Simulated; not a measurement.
Given this structure, the input geometry of an electronic-structure calculation (not necessarily at equilibrium); the starting structure was generated, so it need not be a known form of this composition, written in its standard cell:

```
CELL_PARAMETERS angstrom
2.68808 0.00000 0.00000
0.00000 9.07484 0.00000
-1.31398 0.00000 2.45698
ATOMIC_POSITIONS crystal
Pd 0.00000 0.37476 0.75000
Pd 0.50000 0.12524 0.25000
Pd 0.50000 0.87476 0.75000
Pd 0.00000 0.62524 0.25000
```

Q: What does the kinematic electron diffraction pattern along [001] look like at 120 kV (B = 0.8 Å²)?

A: The spots form a centred rectangular net whose two shortest vectors correspond to d = 4.54 Å and 2.29 Å, 75.4° apart. They are 0 2 0 (itself too weak to see) and 1 1 0. The pattern has symmetry 2mm. The lattice centring (C) removes all reflections that break h + k = 2n; reflections such as 0 2 0, 0 6 0, 2 -2 0 are allowed by the space group alone, but for these atoms absent or too weak to see.

Strongest reflections with d > 0.88 Å, one of each family (|F|² from tabulated Gaussian fits of the electron scattering factors, times a small damping for the curvature of the Ewald sphere):

```
  hkl  d (Å)  I (strongest = 100)
0 4 0  2.269                  100
1 1 0  2.293                   51
1 3 0  1.866                   36
2 0 0  1.185                   24
0 8 0  1.134                   21
1 5 0  1.441                   20
```

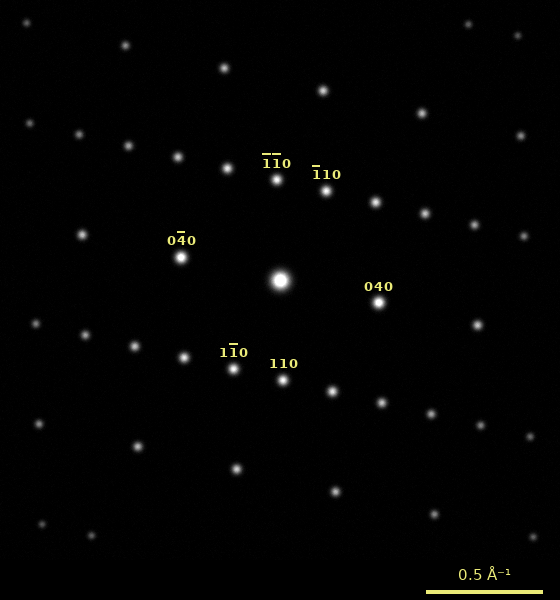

Calculated pattern, seen from the source side with [001] pointing towards the source.

The calculation behind this (2 atoms in its input) was stopped at its time limit after 13 min of wall time on 2 threads (processor not recorded). The program was a development build.
